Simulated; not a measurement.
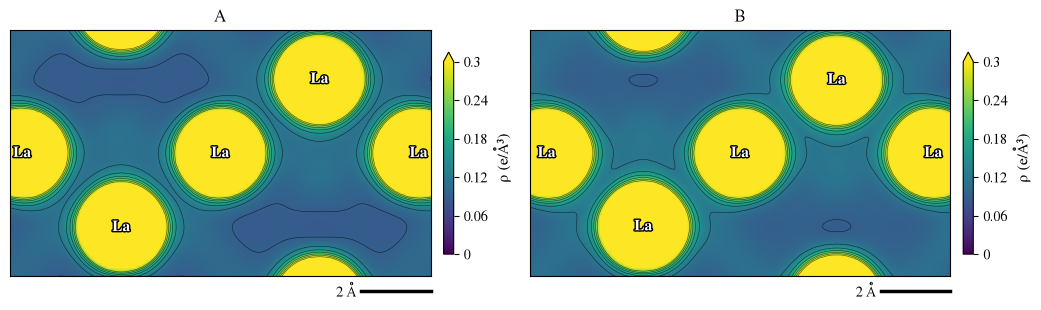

La. The valence charge density (pseudo) of two cells that differ in size and shape, on the (110) plane of each (indices in the axes of the calculation cell), at one length scale and on one colour scale; one has 32.4 and the other 33.8 Å³ an atom.

Method: DFT PBEsol, scalar-relativistic, plane waves, PAW.

Core electrons are frozen (PAW), and the valence fields are smoothed inside the atomic spheres.

The larger cell:

```yaml
crystal:
  lattice:
    - [3.69790, 0.00000, 0.00000]
    - [-1.84895, 3.20248, 0.00000]
    - [0.00000, 0.00000, 11.42980]
  atoms:
    - { symbol: La, position: [0.00000, 0.00000, 0.00000] }
    - { symbol: La, position: [0.00000, 0.00000, 0.50000] }
    - { symbol: La, position: [0.33333, 0.66667, 0.25000] }
    - { symbol: La, position: [0.66667, 0.33333, 0.75000] }
```

The smaller cell: a = 3.661 Å, b = 3.661 Å, c = 11.149 Å, α = 90.00°, β = 90.00°, γ = 120.00°.

> Which is the denser cell? Describe the effect of the change.

Panel B is the smaller cell, by 4 % in volume. From the larger cell to the smaller, the shortest La–La contact goes from 3.57 to 3.50 Å, and the density at its midpoint from 0.12 to 0.13 e/Å³; the pressure goes from 0.2 to 1.5 GPa.

Run times: of two timed runs behind this (PBEsol single point; inputs of 4 atoms), the shorter needed 4.7 s of wall time and the longer 5.8 s, on 4 threads of Intel Xeon at 2.7 GHz. Launch command: `dft run input.yaml --threads 4 --pin off --max-ram 10240MiB --backend cpu --events-out ev --progress --plain --runs-dir out`. The hosts were shared, and the program was a development build.
